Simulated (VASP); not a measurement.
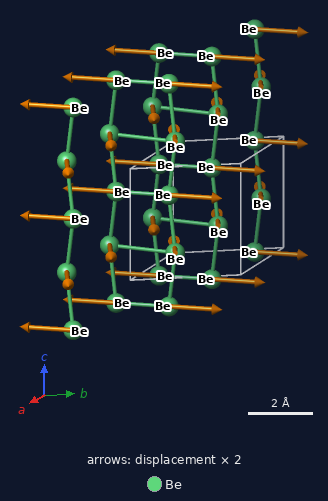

This is a relaxation of solid Be (a generated structure, set up in Cccm). The starting structure is drawn; orange arrows show the displacements (the part carried along by the change of the cell is left out), 2 times their true length.

The picture is a ball-and-stick view of the cell of the calculation, repeated 3 × 1 × 2 with one cell outlined, seen slightly off an axis.

The run lets cell and atoms move.

The calculation used Kohn-Sham DFT of a periodic cell, PBE, VASP PAW PBE potentials, recommended in VASP 6.6.1.

Input
```
PREC = Accurate
ENCUT = 600
EDIFF = 1E-6
ISMEAR = 0
SIGMA = 0.1
LREAL = False
LASPH = True
NELM = 100
ALGO = Fast
ISIF = 3
LWAVE = False
LCHARG = False
GGA = PE
IBRION = 2
NSW = 90
EDIFFG = -0.04
```

Command:
```bash
cat potpaw_PBE.64/Be/POTCAR > POTCAR
mpirun -np 1 vasp_std > vasp.out
```

> What did the optimiser do to the structure, and how much energy did it gain?

Over 42 geometry steps the energy falls by 922 meV per atom. The largest force component goes from 2.6 to 0.0096 eV/Å. Pressure: 23.10 GPa at the start and 0.09 GPa at the end. The largest moves relative to the cell, 0.87 Å, are those of Be atoms. The volume changes by −8.4 %, with a = b 3.557 → 4.416 Å (+24.2 %), c 3.662 → 3.569 Å (−2.6 %), γ 122.9° → 149.2°. Among the contacts that change: Be–Be 4.265 → 2.133 Å, Be–Be 4.148 → 2.136 Å, Be–Be 1.728 → 3.411 Å, Be–Be 3.401 → 2.346 Å. New near contacts form, among them: Be–Be (4.15 → 2.14 Å), Be–Be (4.27 → 2.13 Å). Near contacts open, among them: Be–Be (1.73 → 3.41 Å). Among the angles between lasting bonds that change: Be–Be–Be 160.1° → 113.4°, Be–Be–Be 88.5° → 72.4°. The space group (tolerance 0.01 Å) goes from Cccm (No. 66) to Fmmm (No. 69). It ran on 1 thread of Intel(R) Xeon(R) Platinum 8488C (Sapphire Rapids) (shared host).

Timing: the PBE cell relaxation behind this (4 atoms in its input) needed 4.3 min (wall time) on one MPI rank of Intel Xeon Platinum 8488C (Sapphire Rapids). The machine was shared with other jobs.
